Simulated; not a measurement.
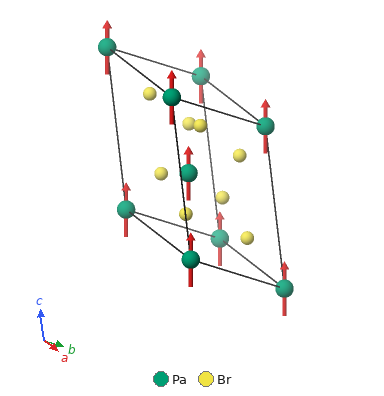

Spheres-only representation of a periodic structure, projected slightly off an axis. Atoms at the boundary of the simulation cell (the box) are drawn once for each face, edge or corner they touch. Arrows are the site magnetic moments above 0.25 μB (those induced on non-metal atoms are left out); longer means larger, and red and blue are up and down (without spin-orbit coupling the axis itself is arbitrary).

This is the state reached for PaBr4. The calculation used an electronic-structure code, DFT PBE, scalar-relativistic, plane waves, PAW, with plane-wave cutoff 420 eV, k-point mesh 4×4×4, Gaussian smearing of 0.05 eV, collinear spins.

Classify the order and state the moments.

Answer. Ferromagnetic (within this cell). Site moments: 2 Pa +0.9 μB. The net spin moment of the whole cell is 2.0 μB.

The cell started as a structure type known for this compound. It was relaxed at fixed volume with DFT PBE, scalar-relativistic, plane waves, PAW.

Cost: the PBE fixed-volume relaxation behind this (10 atoms in its input) took 55 s of wall time on 4 threads of Arm Neoverse V1. Command: `dft run input.yaml --threads 4 --pin off --max-ram 6144MiB --backend cpu --events-out ev --progress --plain --runs-dir out`. The host was shared, and the program was a development build.
